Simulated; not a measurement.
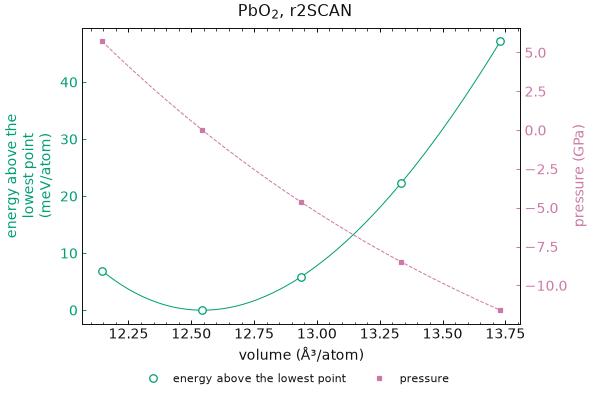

Figure. Energy above the lowest point and pressure against volume for PbO₂, space group Fm-3m (No. 225) (one of a set of cubic test structures, which need not be the stable phase).

A third-order Birch–Murnaghan fit gives V0 = 12.54 Å³/atom, B0 = 163 GPa and B′ = 5.3. The energy above the lowest point is 6.9 meV/atom at volume 12.15 Å³/atom and 47.1 meV/atom at 13.73 Å³/atom; the lowest computed point is at volume 12.54 Å³/atom (0.0 meV/atom). The pressure falls from 5.7 GPa at volume 12.15 Å³/atom to −11.6 GPa at 13.73 Å³/atom, and changes sign near 12.54 Å³/atom.

How it was computed, with a development build: equation of state of a cubic crystal from periodic Kohn-Sham density functional theory without spin, third-order Birch-Murnaghan fit to the free energies; pressure of the converged LAPW basis. Level: r2SCAN, no spin-orbit coupling.

structure type fluorite; atoms in cell 3; space group number 225; lattice centring face-centred primitive; k mesh 11×11×11; occupation method Fermi–Dirac; occupation width 0.1 eV; datasets all-electron LAPW; density tolerance 1e−09 eV; bands 38; dirac inner shells no; nucleus point; search for lower states default.

Caveats: cubic model structure, not the ambient form; no spin-orbit coupling with 6p elements.
